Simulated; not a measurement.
System: zincblende NaI, space group F-43m (No. 216), 2 atoms in the primitive cell, relaxed with r2SCAN; cubic a = 7.086 Å. Starting point: PBE, built-in PAW set, no spin polarisation, no spin-orbit coupling, 4×4×4 k mesh, 420 eV cutoff, fixed occupations. Many-body step: G0W0 with empty bands 334, screening cutoff 140 eV and frequency treatment contour deformation.

In PBE the smallest gap over these k points is 3.82 eV, with direct gaps of 3.82 eV at Γ, 5.55 eV at L and 5.59 eV at X.

Q: What does G0W0 give?

A: Over the k points that were corrected, the smallest gap goes from 3.82 eV in PBE (direct at Γ) to 6.10 eV in G0W0 (direct at Γ), a change of +2.28 eV (+60 %). Counted from the valence top, the lowest empty level moves by +2.28 eV at Γ, +2.46 eV at L and +2.21 eV at X; over the 8 points that were corrected the shifts run from +2.21 to +2.47 eV: a spread of 0.26 eV on a mean of 2.33 eV, so one scissor shift describes this level only roughly. The quasiparticle weight (renormalisation factor) lies between 0.79 and 0.85 for the top filled and first empty levels.

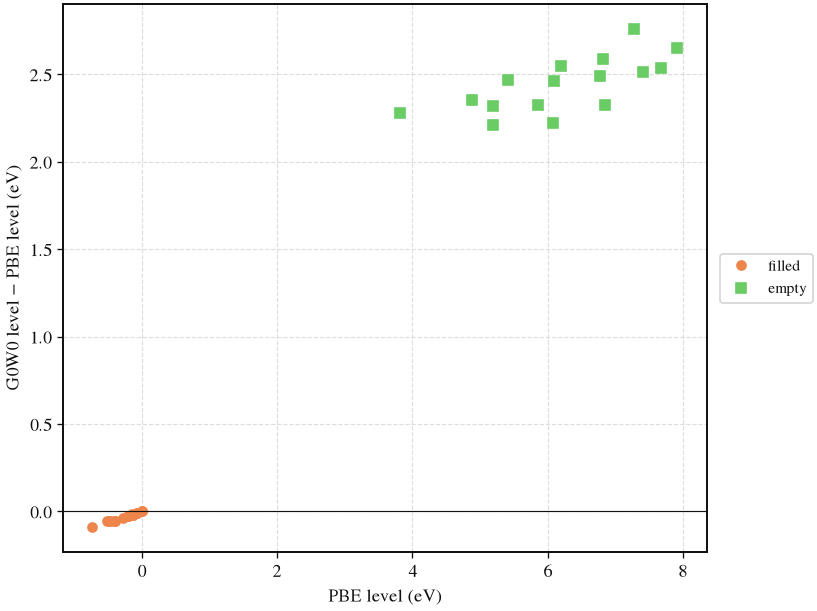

Change of each level from PBE to G0W0 against its PBE energy, both sets counted from their own valence top.

| k point | PBE direct gap (eV) | G0W0 direct gap (eV) |
| --- | --- | --- |
| Γ | 3.82 | 6.10 |
| L | 5.55 | 8.04 |
| X | 5.59 | 7.85 |

Spin-orbit coupling is left out, which matters for I. The usual form of NaI is rocksalt. Bands, cutoffs and mesh are finite, so these values aren't at the basis limit.

Run time: the run behind this (2 atoms in its input) took 6.9 min of wall time on 2 threads (processor not recorded). Command: `dft run input.yaml --threads 2 --pin off --max-ram 3686MiB --backend cpu --events-out ev --progress --plain --runs-dir out`. The program was a development build.
